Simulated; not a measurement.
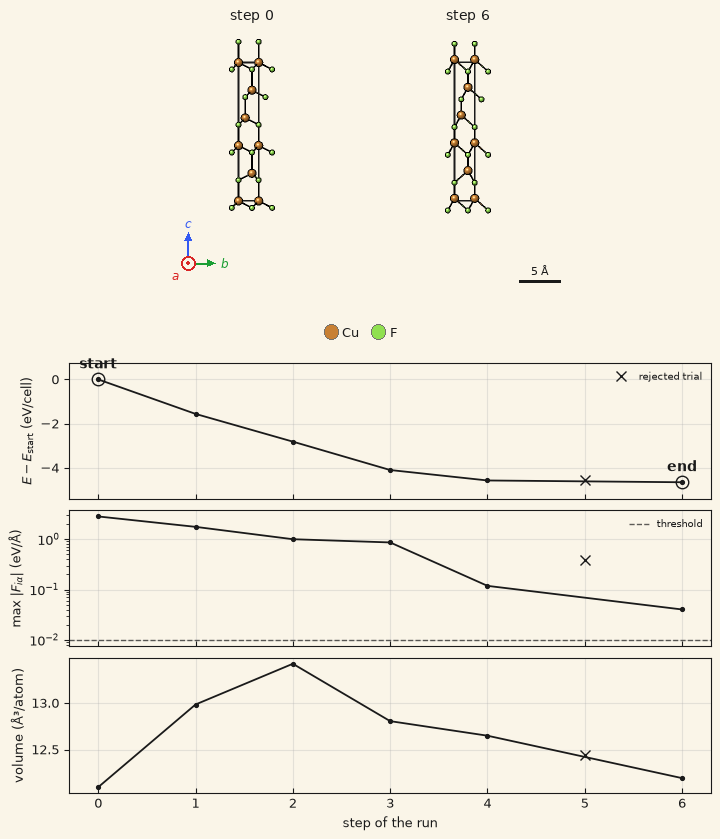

First and last geometry of a relaxation of solid CuF (a generated structure, set up in P3m1), with the history of the run. A ball-and-stick model of the cell of the calculation, seen along the a axis.

Case: stacking ABACB.

These are results of DFT PBE, scalar-relativistic, plane waves, PAW, not measurements.

Input file:
```yaml
crystal:
  lattice:
    - [2.8642255804, 0.0, 0.0]
    - [-1.4321127902, 2.4804921148, 0.0]
    - [0.0, 0.0, 17.0244164909]
  atoms:
    - { symbol: Cu, position: [0.0, 0.0, 0.0] }
    - { symbol: F, position: [0.0, 0.0, 0.15] }
    - { symbol: Cu, position: [0.3333333333, 0.6666666667, 0.2] }
    - { symbol: F, position: [0.3333333333, 0.6666666667, 0.35] }
    - { symbol: Cu, position: [0.0, 0.0, 0.4] }
    - { symbol: F, position: [0.0, 0.0, 0.55] }
    - { symbol: Cu, position: [0.6666666667, 0.3333333333, 0.6] }
    - { symbol: F, position: [0.6666666667, 0.3333333333, 0.75] }
    - { symbol: Cu, position: [0.3333333333, 0.6666666667, 0.8] }
    - { symbol: F, position: [0.3333333333, 0.6666666667, 0.95] }
basis:
  ecutwfc: 420
kpoints:
  mp_grid: { grid: [18, 18, 3] }
hamiltonian:
  xc: pbe
scf:
  occupations: { method: gaussian, width: 0.1 }
output:
  forces: true
  stress: true
  eigenvalues: true
  populations: true
relax:
  adjacent_minimum: "off"
  f_tol: 0.01
  max_steps: 45
  cell: { stress_tol: 0.05 }
```

Command:
```bash
dft run input.yaml --threads 2 --pin off --max-ram 4096MiB --backend cpu --events-out ev --progress --plain --runs-dir out
```

> Read the history and describe the run.

The run was cut off at its time limit before it had confirmed the relaxation, so the last structure need not be the relaxed one. The largest moves relative to the cell, 0.31 Å, are those of 10 atoms (Cu1, F2, Cu3, F4 and others). Cu3 goes along +c. Largest moves by element: Cu 0.31 Å, F 0.31 Å. The drawn cell changes as follows: a = b 2.864 → 2.871 Å (+0.2 %), c 17.024 → 17.076 Å (+0.3 %); the volume changes by +0.8 %. Among the contacts that change: Cu1–F2 2.554 → 1.935 Å, Cu1–F10 1.860 → 2.222 Å. Among the angles between lasting bonds that change: F8–Cu9–F8 100.7° → 80.5°, Cu9–F8–Cu9 100.7° → 80.5°. The space group stays P3m1 (No. 156). After 5 accepted moves (6 points after the start) the energy has fallen by 4.652 eV per cell of the calculation. Largest force component: 2.8 eV/Å at the start, 0.04 eV/Å at the end. Pressure: 28.18 GPa at the start and −0.86 GPa at the end. The line search rejected the trial step at point 5 of the run, counted from 0. Cost: 7.8 min on 2 threads of Intel(R) Xeon(R) Platinum 8259CL CPU @ 2.50GHz (Skylake/Cascade Lake) (shared host), peak memory 1.1 GiB.

```json
{"step": "0", "E − E(0), meV/atom": "0.00", "largest force component, eV/Å": "2.8305", "pressure, GPa": "28.18", "volume, Å³/atom": "12.095", "note": ""}
{"step": "1", "E − E(0), meV/atom": "-155.95", "largest force component, eV/Å": "1.7596", "pressure, GPa": "14.71", "volume, Å³/atom": "12.984", "note": ""}
{"step": "2", "E − E(0), meV/atom": "-281.43", "largest force component, eV/Å": "0.9992", "pressure, GPa": "3.93", "volume, Å³/atom": "13.422", "note": ""}
{"step": "3", "E − E(0), meV/atom": "-409.83", "largest force component, eV/Å": "0.8619", "pressure, GPa": "-0.23", "volume, Å³/atom": "12.805", "note": ""}
{"step": "4", "E − E(0), meV/atom": "-457.12", "largest force component, eV/Å": "0.1183", "pressure, GPa": "-3.79", "volume, Å³/atom": "12.649", "note": ""}
{"step": "5", "E − E(0), meV/atom": "-456.81", "largest force component, eV/Å": "0.3948", "pressure, GPa": "0.06", "volume, Å³/atom": "12.443", "note": "rejected"}
{"step": "6", "E − E(0), meV/atom": "-465.16", "largest force component, eV/Å": "0.0401", "pressure, GPa": "-0.86", "volume, Å³/atom": "12.192", "note": ""}
```
